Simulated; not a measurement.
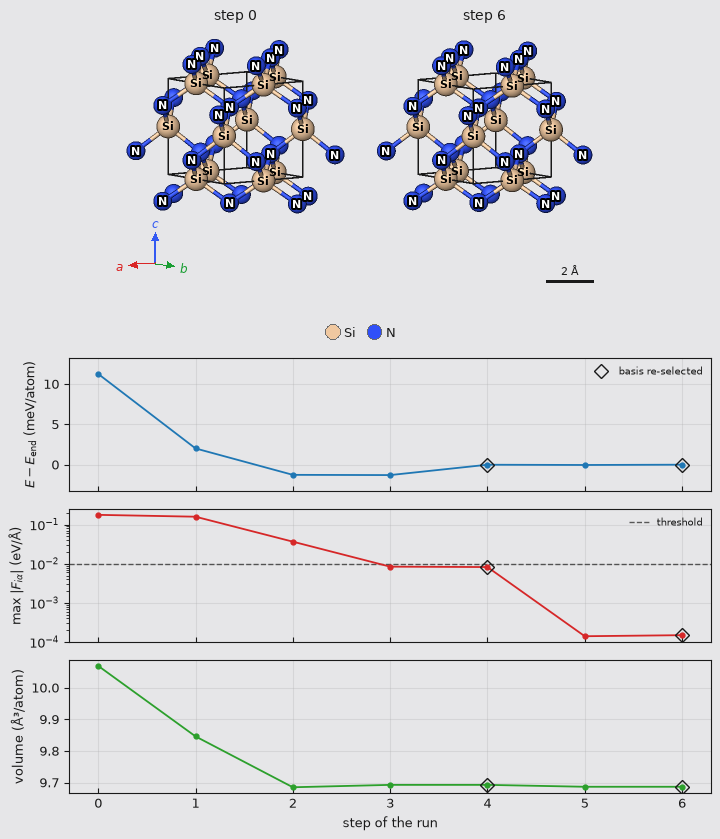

First and last geometry of a relaxation of solid Si3N4 (a generated structure, set up in P-43m), with the history of the run. A ball-and-stick model of the cell of the calculation, seen from a free direction.

The run lets cell and atoms move.

Theory: Kohn-Sham DFT of a periodic cell, LDA, built-in PAW.

Input file:
```yaml
crystal:
  lattice:
    - [4.13078, 0.0, 0.0]
    - [0.0, 4.13078, 0.0]
    - [0.0, 0.0, 4.13078]
  atoms:
    - { symbol: Si, position: [0.0, 0.0, 0.5] }
    - { symbol: Si, position: [0.5, 0.0, 0.0] }
    - { symbol: Si, position: [0.0, 0.5, 0.0] }
    - { symbol: "N", position: [0.23952, 0.23952, 0.76048] }
    - { symbol: "N", position: [0.76048, 0.76048, 0.76048] }
    - { symbol: "N", position: [0.23952, 0.76048, 0.23952] }
    - { symbol: "N", position: [0.76048, 0.23952, 0.23952] }
hamiltonian:
  xc: lda
  pseudopotentials: { kind: paw }
kpoints:
  mp_grid: { grid: [7, 7, 7] }
scf:
  occupations: { method: fermi_dirac, width: 0.05 }
output:
  forces: true
  stress: true
  eigenvalues: true
relax:
  f_tol: 0.01
  max_steps: 40
  cell: { stress_tol: 0.05 }
```

Command:
```bash
dft run input.yaml --threads 4 --pin off --max-ram 11264MiB --backend cpu --events-out ev --progress --plain --runs-dir out
```

> Did the run converge, and what did it change?

It converged. No atom moves by more than 0.005 Å relative to the cell. Cell: a = b = c 4.131 → 4.078 Å (−1.3 %). Volume −3.8 %. Among the contacts that change: N–Si 1.765 → 1.743 Å. The space group stays P-43m (No. 215). Over 4 accepted moves (6 points after the start) the energy falls by 11.3 meV per atom. Largest force component: 0.18 eV/Å at the start, 0.00015 eV/Å at the end. The pressure goes from −9.26 to −0.01 GPa. The SCF was repeated twice at an unchanged geometry on a basis and grid sized afresh for the cell, which shifted the energy by 1.3 meV per atom at most.

The LDA cell relaxation behind this (7 atoms in its input) took 7.2 s of wall time on 4 threads of Arm Neoverse V1, with a peak memory of 0.33 GiB. The host was shared with other jobs. The program was a development build.
